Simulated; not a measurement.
# Band-structure calculation, with input and output: ZnSe (part 1 of 2)

- system: ZnSe (4 atoms in the cell)
- method: DFT, HSE06, plane waves, PAW, no spin polarisation (unnamed code)

The structure was built on a prototype by a generator. The geometry comes from this level: r2SCAN (a point of a series of strains). It belongs to a series of runs on one base structure; here: hydrostatic strain +1.5%.

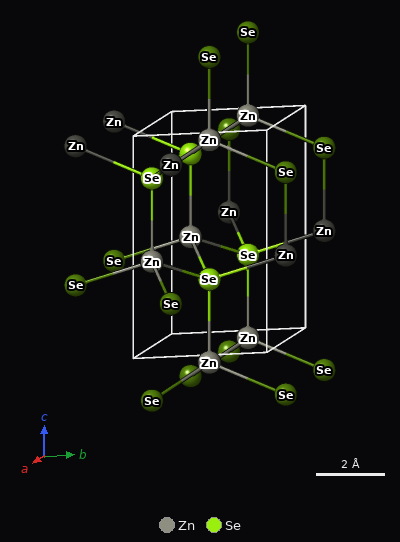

Figure 1. The structure (ball-and-stick view of the cell of the calculation, repeated 2 × 1 × 1, seen slightly off an axis; neighbours outside the cell are drawn fainter). Near neighbours in the crystal (not all of them lie inside the picture): Zn has 4 Se at 2.49 to 2.50 Å; Se has 4 Zn at 2.49 to 2.50 Å.

**Input file**
```yaml
crystal:
  lattice:
    - [4.059776298, 0.0, 0.0]
    - [-2.029888149, 3.5158694077, 0.0]
    - [0.0, 0.0, 6.6680384184]
  atoms:
    - { symbol: Zn, position: [0.3333333333, 0.6666666667, 0.0004097503] }
    - { symbol: Zn, position: [0.6666666667, 0.3333333333, 0.5004097503] }
    - { symbol: Se, position: [0.3333333333, 0.6666666667, 0.3745902497] }
    - { symbol: Se, position: [0.6666666667, 0.3333333333, 0.8745902497] }
kpoints:
  mp_grid: { grid: [6, 6, 4] }
  band_path:
    path:
      - [0.0, 0.0, 0.0]
      - [0.5, 0.0, 0.0]
      - [0.3333333333, 0.3333333333, 0.0]
      - [0.0, 0.0, 0.5]
      - [0.5, 0.0, 0.5]
      - [0.3333333333, 0.3333333333, 0.5]
    npoints: 1
hamiltonian:
  xc: hse06
scf:
  occupations: { method: fixed }
  n_extra_bands: 5
output:
  forces: true
  stress: true
  eigenvalues: true
  write_density: true
  write_potential: true
  elf: true
  volumetric_format: npy
```

Run on 2 threads of Intel Xeon (Granite Rapids), 64 GiB of memory available, shared host.

Command:
```bash
dft run input.yaml --threads 2 --pin off --max-ram 2211MiB --backend cpu --events-out ev --progress --plain --runs-dir out
```

**The program's output**
```
Warning: output.stress: scf.convergence.dr2_threshold = 1e-7 eV (the SCF's general default) is looser than the 4e-10 eV advised for a printed stress (1e-10 eV for each atom of the cell: 4). What an SCF threshold leaves in a stress goes as its square root, and in the free energy as the threshold itself, and one threshold admits the most on a small cell: of the crystals measured, under no hybrid functional and no lock of the moments, on runs that ended without the residual-converged pass, on stresses that held no estimate of that error, the worst erred by over 100 MPa in a component at 1e-7 eV an atom and by under 5 at 1e-10. Set scf.convergence.dr2_threshold to 4e-10 eV or tighter. The threshold is an SCF's pass mark: one that does not reach it within its budget of iterations ends unconverged, or closes short of it on a stop that the run arms, and scf.convergence.dr2_threshold's page says what that costs each kind of run
Warning: output.stress: scf.exx.energy_threshold = 1e-6 eV is looser than the 4e-8 eV advised for a stress under a hybrid functional (1e-8 eV for each atom of the cell: 4). Every SCF of the exchange loop can meet its threshold on dr2 while the loop round them stops early: no threshold on dr2 bounds what that leaves in the stress. Set scf.exx.energy_threshold to 4e-8 eV or tighter. The threshold is the loop's pass mark: a loop that does not reach it within its budget of cycles ends unconverged, and scf.exx.energy_threshold's page has the law
scf.n_extra_bands = 5 over 28 filled bands (N_el = 56.0): the run solves 33 bands
Engine: dft, x86_64-unknown-linux-gnu
Pseudopotentials: kind: paw
Pseudopotential: Zn, paw, valence charge 12, recommended cutoff 420 eV (normal), Zn.paw
Pseudopotential: Se, paw, valence charge 16, recommended cutoff 420 eV (normal), Se.paw
Functional definition: HSE06
  parameter a = 0.25
  parameter omega = 0.11/bohr
  exchange = pbe_x - a*pbe_x_sr(omega) + a*exact_x_sr(omega)
  correlation = pbe_c
davidson cushion auto → on  (no smearing: the cushion is to keep the highest requested band from converging to the state above it; pin scf.eigensolver.cushion to override)
Crystal: 4 atoms, lattice volume = 95.177 Å³
Basis set: ecut = 420 eV, 1811 PW (Γ), exchange–correlation on 60×60×90 points (8 copies of the dense FFT grid, shifted against one another)
Bands: 33, of which v1, the nominal top of the filled ones, is band 28 counted from 1 (27 counted from 0)
Symmetry: 12 space group operations
Space group: P63mc (ITA 186), of the structure as read, at distance tolerance 4.6e-5 Å
k-points: 21 of 144 (time reversal used)
Non-local potential: Zn, projectors of the file, l = 0: 2, l = 1: 2, l = 2: 3, l = 3: 1
Non-local potential: Se, projectors of the file, l = 0: 2, l = 1: 2, l = 2: 3, l = 3: 1
PAW form: soft (Blöchl's): semilocal exchange-correlation on the pseudo side does not see the compensation charge
PAW frozen core: Zn, regenerated for the run's functional, and the local potential with it (the file was generated under x = pbe(κ = 0.804, μ = 0.2195149727645171), c = pbe(β = 0.06672455060314922))
PAW frozen core: Se, regenerated for the run's functional, and the local potential with it (the file was generated under x = pbe(κ = 0.804, μ = 0.2195149727645171), c = pbe(β = 0.06672455060314922))
PAW one-centre angular grid: Zn, 590 points (default); XC on 64 Gauss nodes
PAW one-centre angular grid: Se, 590 points (default); XC on 64 Gauss nodes
Initial density: superposition of atomic densities (neutral atoms: chi_scale 0, normalization atom), corrected by the library's trained network
Initial wavefunctions: pseudopotential atomic-orbital guess
Functional: x = pbe(κ = 0.804, μ = 0.2195149727645171), c = pbe(β = 0.06672455060314922), warm-up for x = pbe(κ = 0.804, μ = 0.2195149727645171) + 0.25 (exact − pbe) at short range (hse, ω = 0.20786987370883472 Å⁻¹), c = pbe(β = 0.06672455060314922); HSE06 as pw.x's `hse` composes it (authors' and Libxc's form: `xc: wpbeh`)
SCF iter   1: F=—  HF=-17579.053196 eV  |F-HF|=—  |Δ(HF+E_count)|=         —  Δρ=1.67e-3  dr2=2.78e-3  ethr=1.77e-3  ⟨swp⟩=9.3  Hψ=3123  notcnv=0
preconditioner: auto → none  [insulator: Δε(μ)=1.150 eV  Ē_g=10.585 eV  n_scr=22 (ndim 8)  ℏωp=22.8 eV  f_vac=0.127]
SCF iter   2: F=—  HF=-17579.052721 eV  |F-HF|=—  |Δ(HF+E_count)|=   4.75e-4  Δρ=1.30e-3  dr2=1.15e-3  ethr=4.96e-6  ⟨swp⟩=5.0  Hψ=2666  notcnv=0  defer=1
iter 3 solved again at ethr=2.75e-8 eV; its pass at ethr=2.06e-6 eV (dr2=1.54e-5 eV) is discarded
SCF iter   3: F=-17579.052280 eV  HF=-17579.052233 eV  |F-HF|=4.66e-5  |Δ(HF+E_count)|=   4.88e-4  Δρ=1.66e-4  dr2=1.54e-5  ethr=2.75e-8  ⟨swp⟩=3.0  Hψ=3791  notcnv=0
SCF 1 stopped early in 3 iterations: F = -17579.052280 eV  dr2 = 1.54e-5
  greatest PAW one-centre occupation: 1.000 electrons in one spin orbital (limit 2), on the Se atom at site 2 (counted from 0), in its partial waves of l = 2
Initial density: handed on by an earlier stage of this run
Initial wavefunctions: those handed on with the density
Functional: x = pbe(κ = 0.804, μ = 0.2195149727645171) + 0.25 (exact − pbe) at short range (hse, ω = 0.20786987370883472 Å⁻¹), c = pbe(β = 0.06672455060314922); HSE06 as pw.x's `hse` composes it (authors' and Libxc's form: `xc: wpbeh`)
Exchange kernel: α = 0.2500, screened, ω = 0.2079 Å⁻¹, Wigner–Seitz truncation, v(0) = 1046.8006 eV·Å³, q-mesh 6×6×4, nearest image of the exchange supercell L = 24.36 Å, pair-density grid 20×20×30, without the augmentation charges, whose exchange is taken in its separable form by FFT convolution over the k-point mesh (sized by the pseudopotential files, 24×24×45 at the most), smooth part of the exact exchange by density-matrix convolution
Frozen-core exchange: fock
SCF iter   1: F=—  HF=-17582.383947 eV  |F-HF|=—  |Δ(HF+E_count)|=         —  Δρ=1.96e-2  dr2=1.84e-1  ethr=2.75e-7  ⟨swp⟩=7.8  Hψ=4119  notcnv=0
preconditioner: auto → none  [insulator: Δε(μ)=2.194 eV  Ē_g=13.035 eV  n_scr=22 (ndim 8)  ℏωp=22.8 eV  f_vac=0.126]
SCF iter   2: F=—  HF=-17582.322867 eV  |F-HF|=—  |Δ(HF+E_count)|=   6.11e-2  Δρ=2.62e-3  dr2=1.03e-2  ethr=2.75e-7  ⟨swp⟩=5.0  Hψ=3301  notcnv=0
SCF iter   3: F=—  HF=-17582.335803 eV  |F-HF|=—  |Δ(HF+E_count)|=   1.29e-2  Δρ=4.36e-3  dr2=8.34e-3  ethr=2.75e-7  ⟨swp⟩=5.0  Hψ=3136  notcnv=0
SCF iter   4: F=—  HF=-17582.334985 eV  |F-HF|=—  |Δ(HF+E_count)|=   8.17e-4  Δρ=1.75e-3  dr2=1.31e-3  ethr=2.75e-7  ⟨swp⟩=4.0  Hψ=2436  notcnv=0
SCF iter   5: F=—  HF=-17582.336913 eV  |F-HF|=—  |Δ(HF+E_count)|=   1.93e-3  Δρ=7.76e-4  dr2=2.96e-4  ethr=2.75e-7  ⟨swp⟩=4.0  Hψ=2237  notcnv=0
SCF iter   6: F=-17582.336758 eV  HF=-17582.336759 eV  |F-HF|=6.46e-7  |Δ(HF+E_count)|=   1.55e-4  Δρ=1.95e-5  dr2=2.13e-6  ethr=2.75e-7  ⟨swp⟩=4.0  Hψ=2209  notcnv=0
SCF 2 stopped early in 6 iterations: F = -17582.336758 eV  dr2 = 2.13e-6
  Residual-converged pass: ⟨swp⟩=3.4  Hψ=2477  notcnv=0  max |occ|·‖R‖ = 6.5e-6 eV (tolerance 6.7e-6 eV)  dr2=2.14e-6  dr2_onsite=2.84e-7  max |Δocc| = 0.0e0
  greatest PAW one-centre occupation: 1.000 electrons in one spin orbital (limit 2), on the Se atom at site 3 (counted from 0), in its partial waves of l = 2
hybrid outer 1: dexx = +2.675e-2 eV, tail = 1.60e-4 eV
Exchange kernel: α = 0.2500, screened, ω = 0.2079 Å⁻¹, Wigner–Seitz truncation, v(0) = 1046.8006 eV·Å³, q-mesh 6×6×4, nearest image of the exchange supercell L = 24.36 Å, pair-density grid 20×20×30, without the augmentation charges, whose exchange is taken in its separable form by FFT convolution over the k-point mesh (sized by the pseudopotential files, 24×24×45 at the most), smooth part of the exact exchange by density-matrix convolution
Frozen-core exchange: fock
SCF iter   1: F=—  HF=-17582.336040 eV  |F-HF|=—  |Δ(HF+E_count)|=         —  Δρ=9.79e-5  dr2=1.73e-5  ethr=1.43e-6  ⟨swp⟩=2.9  Hψ=1571  notcnv=0
preconditioner: auto → none  [insulator: Δε(μ)=2.255 eV  Ē_g=12.772 eV  n_scr=22 (ndim 8)  ℏωp=22.8 eV  f_vac=0.128]
SCF iter   2: F=—  HF=-17582.336053 eV  |F-HF|=—  |Δ(HF+E_count)|=   1.33e-5  Δρ=4.00e-5  dr2=8.17e-7  ethr=8.62e-9  ⟨swp⟩=4.0  Hψ=2763  notcnv=0
SCF iter   3: F=—  HF=-17582.336056 eV  |F-HF|=—  |Δ(HF+E_count)|=   2.91e-6  Δρ=1.69e-5  dr2=9.67e-8  ethr=1.45e-9  ⟨swp⟩=3.3  Hψ=1691  notcnv=0
SCF iter   4: F=—  HF=-17582.336056 eV  |F-HF|=—  |Δ(HF+E_count)|=   1.94e-8  Δρ=4.51e-6  dr2=3.15e-8  ethr=1.67e-10  ⟨swp⟩=3.5  Hψ=2028  notcnv=0  defer=1
SCF iter   5: F=-17582.336056 eV  HF=-17582.336056 eV  |F-HF|=8.51e-10  |Δ(HF+E_count)|=   5.11e-9  Δρ=6.76e-7  dr2=1.03e-9  ethr=5.56e-11  ⟨swp⟩=3.2  Hψ=1835  notcnv=0
SCF 3 converged in 5 iterations: F = -17582.336056 eV  dr2 = 1.03e-9
  Residual-converged pass: ⟨swp⟩=4.0  Hψ=2166  notcnv=0  max |occ|·‖R‖ = 6.1e-7 eV (tolerance 6.3e-7 eV)  dr2=1.02e-9  dr2_onsite=6.78e-10  max |Δocc| = 0.0e0
```

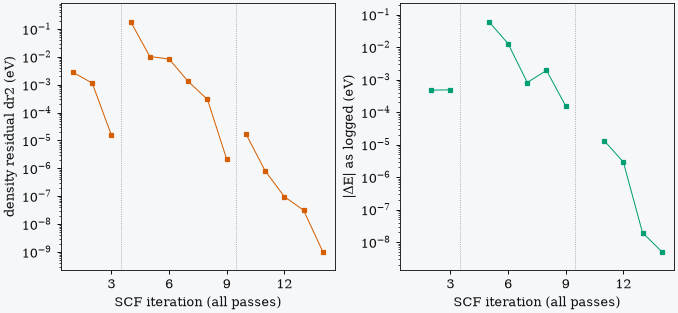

Figure 2. Convergence of the self-consistent field: density residual dr2 and size of the energy change against the SCF iteration. The run starts with a semilocal functional; after that each stretch between dotted lines is one SCF of the hybrid functional between two exact rebuilds of the exchange operator by the outer loop. Early passes are stopped at a loose threshold. The passes take 3, 6 and 5 iterations.

```
hybrid outer 2: dexx = +2.299e-6 eV, tail = 7.61e-8 eV, Δε = 3.46e-3 eV (about 1.03e-4 eV left of the loop's levels), ΔF = 3.80e-4 eV/Å (tail 1.36e-4)
NSCF: frozen V_eff on 6 k-points
hybrid SCF converged: 2 outer / 11 inner (+3 warm-up), last move |dexx| = 2.30e-6 eV, tail = 7.61e-8 eV
Stability not checked: this state was not tested for a lower state beside it, because the functional holds exact exchange (a hybrid, or Hartree-Fock), whose exchange loop this test does not read (fock_operator; see scf.lower_state_search)
Free energy (F): -17582.336043 eV
Frozen-core exchange: fock
Harris-Foulkes:  -17582.336043 eV  (|F-HF|=8.51e-10)
Internal energy: -17582.336043 eV  (E = F + TS)
E sigma→0 (E₀):  -17582.336043 eV
Fermi energy:    5.579773 eV
--- Per-component energies (eV) ---
  E_band       = -936.437614
  E_kinetic    = 495.942546
  E_local      = -8950.651414  (includes V_loc(G=0)·N_el)
  E_nonlocal   = 45.662922
  E_hartree    = 4150.261654
  E_xc         = -383.671052
  E_vxc        = -238.816922  (∫ρ·V_xc dr)
  E_exx        = -220.137571  (= α·E_x^exact, valence–valence)
  E_paw        = -7364.501035  (= ΣΔE_a)
  E_vpaw       = -148.821283  (= ΣTr[D̂ρ^β])
  E_aug_tail   = -0.001873  (compensation charges beyond the density's cutoff)
  E_ewald      = -5354.379598
  E_core_change = -0.860626  (= ΣΔE_core)
  E_smearing   = -0.000000  (= −TS)
  E_closure    = 0.000003  (closes the sum)
  Σ components = -17582.336043   (vs F -17582.336043, Δ=-3.64e-12)
--- Forces (eV/Å), atoms counted from 1 ---
  atom   1  Zn     0.00000000    -0.00000000    -0.00703829
  atom   2  Zn     0.00000000     0.00000000    -0.00703829
  atom   3  Se    -0.00000000    -0.00000000     0.00700164
  atom   4  Se    -0.00000000     0.00000000     0.00700164
  max |Σ_I F_I| component: 7.33e-5 eV/Å
--- Stress (GPa, compression-positive) ---
       -1.475482       0.000000      -0.000000
        0.000000      -1.475482       0.000000
       -0.000000       0.000000      -1.610565
  P = ⅓ Tr σ = -1.5205 GPa (-15.205 kbar)
--- Band table (eV; the first three rows and the last of 21) ---
```

Run time: the HSE06 single point behind this (4 atoms in its input) needed 1.9 min of wall time on 2 threads of Intel Xeon 6975P-C (Granite Rapids). The machine was shared with other jobs. The unnamed code was a development build.
